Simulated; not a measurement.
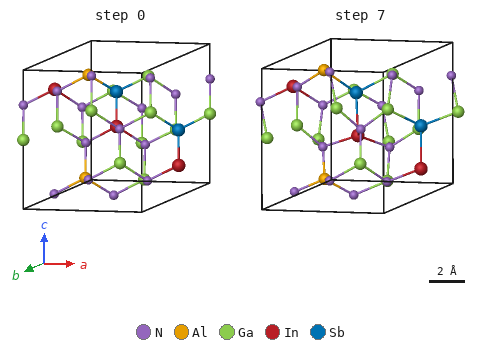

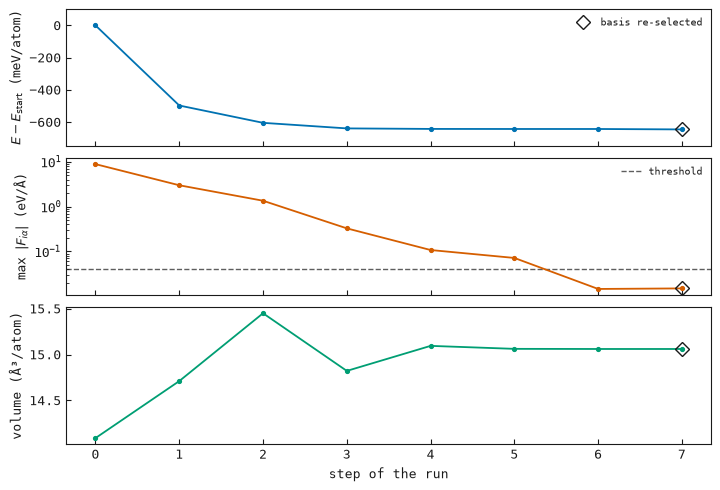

First and last geometry of a relaxation of crystalline Al₂In₃Ga₇Sb₂N₁₀ (a generated structure, set up in P1) (coarse preliminary run), with the history of the run. Style: ball-and-stick. Shown: the cell of the calculation (origin shifted), from a free direction.

Case: elements placed on the zinc blende lattice with unlike neighbours.

Computed with DFT PBE, scalar-relativistic, plane waves, PAW. (plane-wave cutoff 420 eV; k-point mesh 2 × 2 × 2; occupations gaussian; smearing width 0.1 eV; mesh shifted by (0.5, 0.5, 0.5); no spin polarisation; cell and atoms relaxed; force threshold 0.04 eV/Å; at most 50 steps)

Did the run converge, and what did it change?

It converged. An In atom moves most relative to the cell: 0.56 Å along −c. By element the largest moves are In 0.56 Å, Ga 0.33 Å, Al 0.32 Å, N 0.30 Å, Sb 0.24 Å. Cell: a 6.831 → 7.011 Å (+2.6 %), b 6.831 → 6.988 Å (+2.3 %), c 8.367 → 8.486 Å (+1.4 %), β 90.0° → 90.3°, γ 120.0° → 119.6°. Volume +6.9 %. Near-neighbour distances that change, for instance: In–Sb 2.092 → 2.570 Å, In–Sb 2.120 → 2.583 Å, Al–Sb 2.072 → 2.458 Å, Ga–Sb 2.076 → 2.433 Å. Among the angles between lasting bonds that change: Al–N–In 110.0° → 92.1°, Ga–N–In 108.4° → 90.7°, N–Ga–Sb 109.7° → 92.0°. The space group stays P1 (No. 1). The energy falls by 646 meV per atom in 6 accepted moves (7 points after the start). The largest force component goes from 8.8 to 0.015 eV/Å. The pressure goes from 23.90 to 0.23 GPa. The SCF was repeated once at an unchanged geometry on a basis and grid sized afresh for the cell, which shifted the energy by 2.7 meV per atom at most. The run took 57 s on 4 threads of Intel(R) Xeon(R) Platinum 8259CL CPU @ 2.50GHz (Skylake/Cascade Lake), with other jobs on the host, peak memory 1.3 GiB.

```
step  E − E(0), meV/atom  largest force component, eV/Å  pressure, GPa  volume, Å³/atom                      note
   0                0.00                         8.8253          23.90           14.089                          
   1             -497.14                         2.9835           7.30           14.711                          
   2             -604.67                         1.3492          -1.46           15.450                          
   3             -639.22                         0.3272           2.02           14.822                          
   4             -642.48                         0.1077          -0.25           15.095                          
   5             -642.83                         0.0717          -0.02           15.062                          
   6             -642.88                         0.0146           0.01           15.061                          
   7             -645.55                         0.0150           0.23           15.061  same geometry, new basis
```
